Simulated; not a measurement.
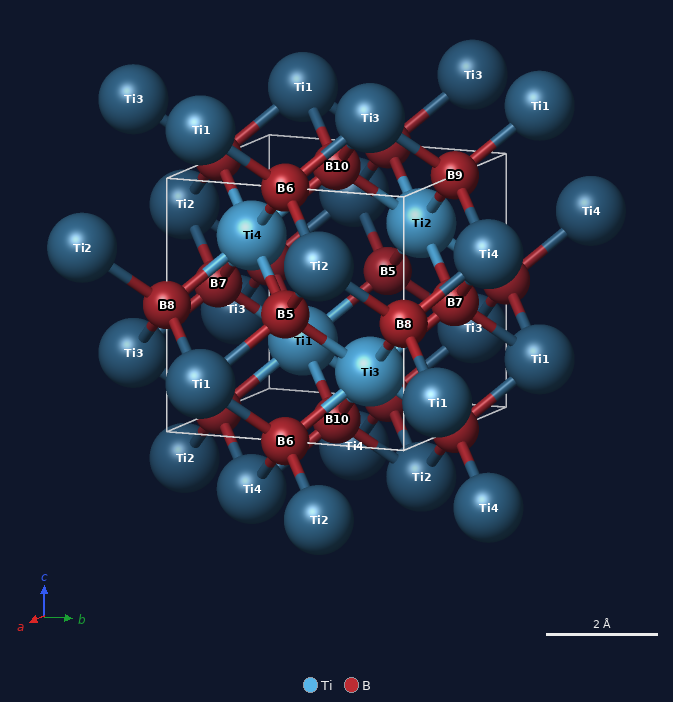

Fig. 1: The input geometry of run 1 (ball-and-stick view of the cell of the calculation, seen slightly off an axis; neighbours outside the cell are drawn fainter; atoms are numbered from 1 in the order of the input). An atom can appear more than once, as a periodic image. Near neighbours in the periodic cell (some may lie outside the picture): Ti has 6 B at 2.03 Å; B has 4 Ti at 2.03 Å.

**What a change does: single-point calculation on Ti$_{2}$B$_{3}$**

System: Ti$_{2}$B$_{3}$ (Pn-3m, 10 atoms in the cell).
Method of run 1: DFT PBE, scalar-relativistic, plane waves, PAW, no spin polarisation.

The structure was made by a generator, so it may or may not be a known phase. Text and figures count atoms from 1; the logs count them from 0 in places.

## Input file, run 1
```yaml
crystal:
  lattice:
    - [4.682187, 0.0, 0.0]
    - [0.0, 4.682187, 0.0]
    - [0.0, 0.0, 4.682187]
  atoms:
    - { symbol: Ti, position: [0.25, 0.25, 0.25] }
    - { symbol: Ti, position: [0.25, 0.75, 0.75] }
    - { symbol: Ti, position: [0.75, 0.75, 0.25] }
    - { symbol: Ti, position: [0.75, 0.25, 0.75] }
    - { symbol: B, position: [0.0, 0.5, 0.5] }
    - { symbol: B, position: [0.0, 0.5, 0.0] }
    - { symbol: B, position: [0.5, 0.0, 0.5] }
    - { symbol: B, position: [0.0, 0.0, 0.5] }
    - { symbol: B, position: [0.5, 0.0, 0.0] }
    - { symbol: B, position: [0.5, 0.5, 0.0] }
basis:
  ecutwfc: 420
kpoints:
  mp_grid: { grid: [4, 4, 4] }
hamiltonian:
  xc: pbe
scf:
  occupations: { method: gaussian, width: 0.1 }
  lower_state_search: "off"
output:
  forces: true
  stress: true
  eigenvalues: true
```

Command:
```bash
dft run input.yaml --threads 1 --pin off --max-ram 2560MiB --backend cpu --events-out ev --progress --plain --runs-dir out
```

Hardware: 1 thread of Intel Xeon @ 2.50GHz (Skylake/Cascade Lake), 189 GiB of memory available, shared host.

## Output, shortened to warnings, some set-up lines, iterations and results (run 1)
```
Basis set: ecut = 420 eV, 2007 PW (Γ), exchange–correlation on 64×64×64 points (8 copies of the dense FFT grid, shifted against one another)
Symmetry: 48 space group operations
k-points: 10 of 64
Initial density: superposition of atomic densities (neutral atoms: chi_scale 0, normalization atom), corrected by the library's trained network
[...]
SCF iter   1: F=—  HF=-10924.339938 eV  |F-HF|=—  |Δ(HF+E_count)|=         —  Δρ=6.90e-3  dr2=4.41e-2  ethr=1.77e-3  ⟨swp⟩=4.2  Hψ=1683  notcnv=0
SCF iter   2: F=—  HF=-10924.332503 eV  |F-HF|=—  |Δ(HF+E_count)|=   7.44e-3  Δρ=3.98e-3  dr2=1.70e-2  ethr=6.68e-5  ⟨swp⟩=1.0  Hψ=510  notcnv=0
SCF iter   3: F=—  HF=-10924.329245 eV  |F-HF|=—  |Δ(HF+E_count)|=   3.26e-3  Δρ=6.57e-4  dr2=6.49e-4  ethr=2.57e-5  ⟨swp⟩=2.0  Hψ=493  notcnv=0
SCF iter   4: F=—  HF=-10924.329149 eV  |F-HF|=—  |Δ(HF+E_count)|=   9.55e-5  Δρ=1.86e-4  dr2=3.49e-5  ethr=9.83e-7  ⟨swp⟩=2.1  Hψ=514  notcnv=0
SCF iter   5: F=—  HF=-10924.329324 eV  |F-HF|=—  |Δ(HF+E_count)|=   1.75e-4  Δρ=5.49e-5  dr2=2.68e-6  ethr=5.28e-8  ⟨swp⟩=2.2  Hψ=584  notcnv=0
SCF iter   6: F=-10924.329324 eV  HF=-10924.329324 eV  |F-HF|=8.93e-9  |Δ(HF+E_count)|=   4.59e-7  Δρ=9.16e-6  dr2=6.36e-8  ethr=1.52e-10  ⟨swp⟩=5.4  Hψ=1922  notcnv=0
SCF 1 converged in 6 iterations: F = -10924.329324 eV  dr2 = 6.36e-8
SCF converged after 6 iterations
Free energy (F): -10924.329324 eV
Harris-Foulkes:  -10924.329324 eV  (|F-HF|=8.93e-9)
Internal energy: -10924.302444 eV  (E = F + TS)
E sigma→0 (E₀):  -10924.315884 eV
Entropy (-TS):   -0.026879 eV (-2.688 meV/atom)
Fermi energy:    12.473138 eV
--- Per-component energies (eV) ---
  E_band       = -527.368660
  E_kinetic    = 1411.473147
  E_local      = -3749.292416  (includes V_loc(G=0)·N_el)
  E_nonlocal   = 115.913986
  E_hartree    = 1566.762144
  E_xc         = -591.911022
  E_vxc        = -729.167479  (∫ρ·V_xc dr)
  E_paw        = -4668.776419  (= ΣΔE_a)
  E_vpaw       = -709.814877  (= ΣTr[D̂ρ^β])
  E_aug_tail   = 0.000447  (compensation charges beyond the density's cutoff)
  E_ewald      = -5008.472311
  E_smearing   = -0.026879  (= −TS)
  E_closure    = -0.000000  (closes the sum)
  Σ components = -10924.329324   (vs F -10924.329324, Δ=0.00e0)
--- Forces (eV/Å), atoms counted from 1 ---
  atom   1  Ti     0.00000000    -0.00000000     0.00000000
  atom   2  Ti     0.00000000    -0.00000000    -0.00000000
  atom   3  Ti     0.00000000    -0.00000000    -0.00000000
  atom   4  Ti     0.00000000    -0.00000000     0.00000000
  atom   5  B     -0.00000000     0.00000000    -0.00000000
  atom   6  B      0.00000000    -0.00000000    -0.00000000
  atom   7  B      0.00000000    -0.00000000     0.00000000
  atom   8  B      0.00000000     0.00000000     0.00000000
  atom   9  B     -0.00000000     0.00000000     0.00000000
  atom  10  B      0.00000000     0.00000000     0.00000000
  max |Σ_I F_I| component: 6.94e-18 eV/Å
--- Stress (GPa, compression-positive) ---
       42.646186       0.000000       0.000000
        0.000000      42.646186       0.000000
        0.000000       0.000000      42.646186
  P = ⅓ Tr σ = 42.6462 GPa (426.462 kbar)
```

For run 2 the input was changed thus:
```diff
-    - [4.682187, 0.0, 0.0]
-    - [0.0, 4.682187, 0.0]
-    - [0.0, 0.0, 4.682187]
+    - [5.0483600617, 0.0, 0.0]
+    - [0.0, 5.0483600617, 0.0]
+    - [0.0, 0.0, 5.0483600617]
-    - { symbol: Ti, position: [0.25, 0.25, 0.25] }
-    - { symbol: Ti, position: [0.25, 0.75, 0.75] }
-    - { symbol: Ti, position: [0.75, 0.75, 0.25] }
-    - { symbol: Ti, position: [0.75, 0.25, 0.75] }
+    - { symbol: Ti, position: [0.25, 0.25, 0.25], spin: 1.0 }
+    - { symbol: Ti, position: [0.25, 0.75, 0.75], spin: 1.0 }
+    - { symbol: Ti, position: [0.75, 0.75, 0.25], spin: 1.0 }
+    - { symbol: Ti, position: [0.75, 0.25, 0.75], spin: 1.0 }
+  populations: true
+magnetization:
+  spin_polarized: true
```

How does run 2 compare with run 1?

With the same functional and potentials, run 2 lies 291.1 meV per atom lower. The pressure goes from 42.65 to 0.04 GPa. The volume per atom goes from 10.26 to 12.87 Å³. With spin allowed, the absolute moment of the cell comes to 0.00 μB. The SCF takes 15 iterations against 6. The plane waves at Γ go from 2007 to 2517. On the same kind of shared host run 2 took about 4.9 times as long. The two runs start from different initial densities, which also moves the count.

## Output, shortened to warnings, some set-up lines, iterations and results (run 2)
```
WARN: the starting moments were not kept: the SCF closed with an absolute magnetisation of 1.8e-5 μB, where they sum to 4 μB in size (4 sites). That is at most 0.1 of that sum. Measured as dr2_m measures the in/out step, that magnetisation stands 1.7e-11 eV from none, at or under the dr2_threshold of 1.0e-7 eV: it is no larger than a step whose dr2_m would equal this threshold. The system may …
Basis set: ecut = 420 eV, 2517 PW (Γ), exchange–correlation on 72×72×72 points (8 copies of the dense FFT grid, shifted against one another)
Symmetry: 48 space group operations
k-points: 10 of 64
Initial density: superposition of atomic densities (chi_scale 0.1, normalization cell)
[...]
SCF iter   1: F=—  HF=-10930.139654 eV  |F-HF|=—  |Δ(HF+E_count)|=         —  Δρ=7.97e-2 (↑7.97e-2 ↓3.31e-2)  dr2=1.53e1  dr2_m=2.00e0  M=0.957 μB ∫|m|=0.957 μB  β_m=0.30  …
SCF iter   2: F=—  HF=-10927.713519 eV  |F-HF|=—  |Δ(HF+E_count)|=    2.43e0  Δρ=4.44e-2 (↑4.44e-2 ↓2.70e-2)  dr2=3.81e0  dr2_m=9.97e-1  M=0.856 μB ∫|m|=0.870 μB  β_m=0.30  …
SCF iter   3: F=—  HF=-10927.168872 eV  |F-HF|=—  |Δ(HF+E_count)|=   5.45e-1  Δρ=2.76e-2 (↑1.75e-2 ↓2.76e-2)  dr2=6.34e-1  dr2_m=4.86e-1  M=0.820 μB ∫|m|=0.838 μB  β_m=0.30  …
SCF iter   4: F=—  HF=-10927.241130 eV  |F-HF|=—  |Δ(HF+E_count)|=   7.23e-2  Δρ=2.62e-2 (↑2.62e-2 ↓9.24e-3)  dr2=5.03e-1  dr2_m=3.30e-1  M=0.576 μB ∫|m|=0.601 μB  β_m=0.30  …
SCF iter   5: F=—  HF=-10927.171197 eV  |F-HF|=—  |Δ(HF+E_count)|=   6.99e-2  Δρ=1.29e-2 (↑1.20e-2 ↓1.29e-2)  dr2=2.55e-2  dr2_m=1.77e-1  M=0.517 μB ∫|m|=0.544 μB  β_m=0.30  …
[... 6 lines ...]
SCF iter  12: F=—  HF=-10927.240181 eV  |F-HF|=—  |Δ(HF+E_count)|=   1.08e-4  Δρ=5.57e-5 (↑4.97e-5 ↓5.57e-5)  dr2=7.58e-7  dr2_m=3.14e-6  M=0.010 μB ∫|m|=0.012 μB  β_m=0.95  …
SCF iter  13: F=—  HF=-10927.240193 eV  |F-HF|=—  |Δ(HF+E_count)|=   1.18e-5  Δρ=1.22e-5 (↑1.22e-5 ↓6.14e-6)  dr2=1.54e-7  dr2_m=7.77e-8  M=0.000 μB ∫|m|=0.001 μB  β_m=0.97  …
SCF iter  14: F=-10927.240193 eV  HF=-10927.240193 eV  |F-HF|=3.95e-10  |Δ(HF+E_count)|=   1.51e-7  Δρ=7.50e-7 (↑7.06e-7 ↓7.50e-7)  dr2=2.40e-9  dr2_m=3.16e-10  M=-0.000 μB …
SCF iter  15: F=-10927.240193 eV  HF=-10927.240193 eV  |F-HF|=4.73e-11  |Δ(HF+E_count)|=   1.04e-9  Δρ=2.62e-7 (↑2.62e-7 ↓1.78e-7)  dr2=3.56e-10  dr2_m=1.21e-11  M=0.000 μB …
SCF 1 converged in 15 iterations: F = -10927.240193 eV  dr2 = 3.56e-10
SCF converged after 15 iterations
Magnetization: 0.0000 μB (33.0000 up, 33.0000 down)
Absolute magnetization: 0.0000 μB (∫|ρ↑−ρ↓|, with the PAW one-centre terms)
Spin contamination: 0.0000 ħ² per cell (⟨S²⟩ above its minimum at these occupations)
Per-site moments (μB) at R_I (Å): [(1.4415791771427382e-6, 0.901726662557114), (1.4415791770739435e-6, 0.901726662557114), (1.4415791771610447e-6, 0.901726662557114), (1.4415791772243892e-6, 0.901726662557114), (8.985792513750904e-7, 0.901726662557114), (8.985792512703897e-7, 0.901726662557114), …
Free energy (F): -10927.240193 eV
Harris-Foulkes:  -10927.240193 eV  (|F-HF|=4.73e-11)
Internal energy: -10927.209830 eV  (E = F + TS)
E sigma→0 (E₀):  -10927.225012 eV
Entropy (-TS):   -0.030363 eV (-3.036 meV/atom)
Fermi energy:    9.338540 eV
--- Per-component energies (eV) ---
  E_band       = -734.305347
  E_kinetic    = 1356.242039
  E_local      = -4228.238601  (includes V_loc(G=0)·N_el)
  E_nonlocal   = 109.622258
  E_hartree    = 1717.222134
  E_xc         = -575.111468
  E_vxc        = -706.761260  (∫ρ·V_xc dr)
  E_paw        = -4661.754163  (= ΣΔE_a)
  E_vpaw       = -699.615394  (= ΣTr[D̂ρ^β])
  E_aug_tail   = 0.000401  (compensation charges beyond the density's cutoff)
  E_ewald      = -4645.192431
  E_smearing   = -0.030363  (= −TS)
  E_closure    = -0.000000  (closes the sum)
  Σ components = -10927.240193   (vs F -10927.240193, Δ=0.00e0)
--- Forces (eV/Å), atoms counted from 1 ---
  atom   1  Ti     0.00000000    -0.00000000     0.00000000
  atom   2  Ti     0.00000000    -0.00000000     0.00000000
  atom   3  Ti     0.00000000    -0.00000000    -0.00000000
  atom   4  Ti     0.00000000    -0.00000000    -0.00000000
  atom   5  B     -0.00000000     0.00000000    -0.00000000
  atom   6  B      0.00000000    -0.00000000    -0.00000000
  atom   7  B      0.00000000     0.00000000     0.00000000
  atom   8  B      0.00000000     0.00000000    -0.00000000
  atom   9  B      0.00000000     0.00000000     0.00000000
  atom  10  B      0.00000000     0.00000000     0.00000000
  max |Σ_I F_I| component: 2.89e-19 eV/Å
--- Stress (GPa, compression-positive) ---
        0.041127      -0.000000       0.000000
        0.000000       0.041127       0.000000
        0.000000       0.000000       0.041127
  P = ⅓ Tr σ = 0.0411 GPa (0.411 kbar)
--- Löwdin populations: 10 sites ---
  site symbol       q [e]    m [muB]
     0     Ti     11.1957     0.0000
     1     Ti     11.1957     0.0000
     2     Ti     11.1957     0.0000
     3     Ti     11.1957     0.0000
     4      B      3.5074     0.0000
[...]
```

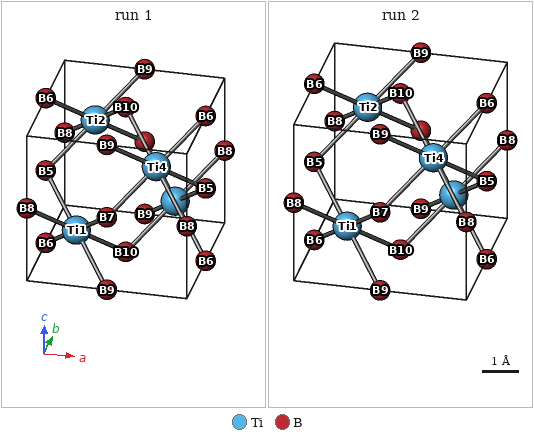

Fig. 2: The two input geometries at one scale (ball-and-stick view of the cell of the calculation, seen at an oblique angle). No atom moves by more than 0.005 Å relative to the cell. The drawn cell changes as follows: a = b = c 4.682 → 5.048 Å (+7.8 %); the volume changes by +25.3 %. Among the contacts that change: B–Ti 2.027 → 2.186 Å.

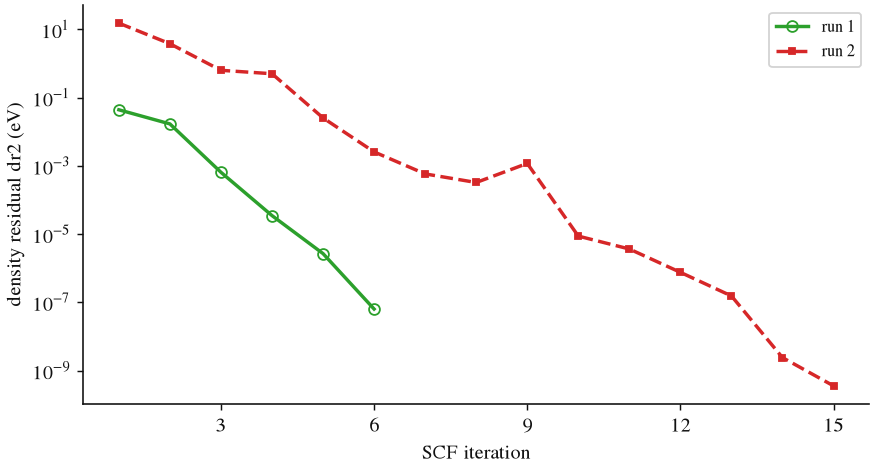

Fig. 3: Convergence of the two runs: density residual dr2 against the SCF iteration. Run 1 takes 6 iterations in all, and run 2 takes 15.

## The two runs side by side

| quantity | run 1 | run 2 |
| --- | --- | --- |
| outcome | converged | converged |
| free energy per atom (eV) | −1092.4329 | −1092.7240 |
| energy per atom, smearing taken to zero (eV) | −1092.4316 | −1092.7225 |
| gap on the mesh (eV) | 0.00 | 0.00 |
| pressure (GPa) | 42.65 | 0.04 |
| volume per atom (Å³) | 10.26 | 12.87 |
| largest force (eV/Å) | 0.000 | 0.000 |
| SCF iterations | 6 | 15 |
| irreducible k-points | 10 | 10 |
| plane waves at Γ | 2007 | 2517 |
| net moment of the cell (μB) | – | 0.00 |
| absolute moment of the cell (μB) | – | 0.00 |
| wall time (shared host) | 5.8 s | 28 s |

For run 1: The cell is under a pressure of 43 GPa at this level, so it is not at its volume of zero pressure. For run 2: Warnings: starting moments were lost or changed.
